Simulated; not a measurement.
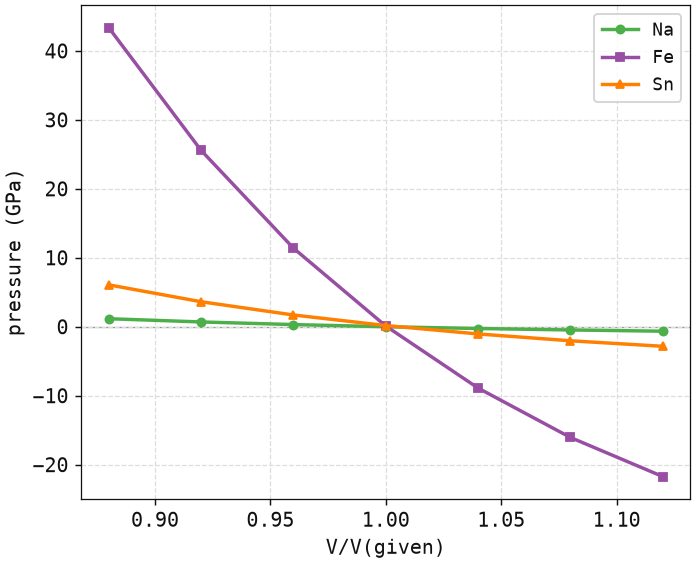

Plotted: pressure against V/V(given), with one curve for each element, for Fe, Na and Sn (all in space group Fm-3m (No. 225)).

Method: plane-wave DFT, scalar-relativistic PAW made under PBE with cores redone for the functional, no dispersion; the given relaxed cell is scaled uniformly, energy at zero smearing counts from the unscaled cell, pressure at the given Fermi-Dirac smearing is positive in compression. Level: BLYP, no spin polarisation.

- wave cutoff: 420 eV
- smearing width: 0.1 eV

Settings that differ: Na: k mesh 12×12×12; Fe: k mesh 17×17×17; Sn: k mesh 12×12×12; V(given) differs: Na 37.42 Å³/atom, Fe 10.69 Å³/atom, Sn 30.87 Å³/atom.

Give the values behind the plot as a table.

Na:
```
V/V(given)  pressure (GPa)
      0.88            1.16
      0.92            0.69
      0.96            0.31
      1.00            0.00
      1.04           -0.26
      1.08           -0.47
      1.12           -0.65
```

Fe:
```
V/V(given)  pressure (GPa)
      0.88           43.35
      0.92           25.56
      0.96           11.39
      1.00            0.10
      1.04           -8.90
      1.08          -16.06
      1.12          -21.73
```

Sn:
```
V/V(given)  pressure (GPa)
      0.88            6.07
      0.92            3.62
      0.96            1.70
      1.00            0.17
      1.04           -1.05
      1.08           -2.04
      1.12           -2.84
```

Note: held non-magnetic: a magnetic state may lie lower (Fe).

Time and hardware: 21 timed runs behind this (BLYP equation of state) took 0.68 to 1.2 s of wall time each (median 0.87 s), on 2 threads of Arm Neoverse V1 (where recorded). Some hosts were shared, so the times are rough. The program was a development build.
